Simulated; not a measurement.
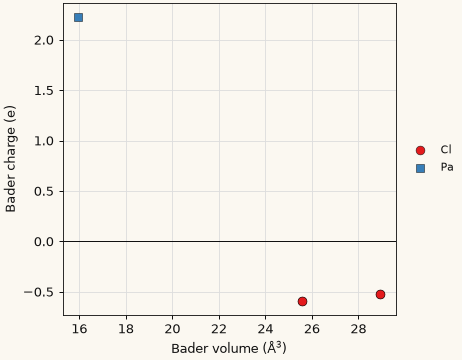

Bader charges of the atoms (positive: electrons lost), against the volumes of their basins.

Input of the run:

```
crystal:
  lattice:
    - [4.047942, 4.25062, 0.0]
    - [4.047942, -4.25062, 0.0]
    - [0.0, 0.0, -3.634928]
  atoms:
    - { symbol: Cl, position: [0.1894, 0.8106, 0.5] }
    - { symbol: Cl, position: [0.8106, 0.1894, 0.5] }
    - { symbol: Pa, position: [0.0, 0.0, 0.0] }
    - { symbol: Cl, position: [0.2852, 0.2852, 0.0] }
    - { symbol: Cl, position: [0.7148, 0.7148, 0.0] }
  symmetry: { tolerance: 0.0003 }
kpoints:
  mp_grid: { grid: [6, 6, 9], shift: [0, 0, 0] }
  band_path:
    path:
      - [0.0, 0.0, 0.0]
      - [0.5, -0.5, 0.0]
      - [0.5232726, -0.4767274, 0.0]
      - [0.4767274, 0.4767274, 0.0]
      - [0.0, 0.0, 0.0]
      - [0.0, 0.0, -0.5]
      - [0.4767274, 0.4767274, -0.5]
      - [0.5232726, -0.4767274, -0.5]
      - [0.5, -0.5, -0.5]
      - [0.5, -0.5, 0.0]
      - [0.0, 0.0, 0.0]
    npoints: 14
magnetization:
  spin_polarized: false
scf:
  occupations: { method: fermi_dirac }
  lower_state_search: "off"
  max_iter: 200
hamiltonian:
  pseudopotentials: { kind: paw }
  xc: pbe
basis:
  ecutwfc: 420
  fft_grid_basis: typed
output:
  forces: true
  stress: true
  eigenvalues: true
  bader: true
  populations: true
  elf: true
  write_potential: true
  volumetric_format: npy
  dos:
    e_range: [-12, 8]
    de: 0.05
    projected: { site_lists: { Cl: [Cl], Pa: [Pa] } }
  write_density: true
checkpoint:
  read: saved_state
```

Run as:
```bash
dft run input.yaml --threads 1 --pin off --max-ram 2560MiB --backend cpu --events-out ev --progress --plain --runs-dir out
```

What are the charges by element?

Answer. The Bader charges are Pa +2.23 e and Cl from −0.59 to −0.52 e. Electrons move from Pa to Cl, 2.2 e a cell.

Which atoms take the most room?

Answer. Cl has the largest basins, 27.3 Å³ on average, and Pa the smallest, 15.9 Å³.

The structure was built from a prototype or by substitution, so it need not be a known phase. The atoms aren't at rest in this cell (largest force 4.8 eV/Å), so the relaxed material can differ. The cell is at 27 GPa in this functional. Spin-orbit coupling is left out, which matters for Pa.

The calculation behind this (5 atoms in its input) needed 39 s on one thread (processor not recorded). The program was a development build.
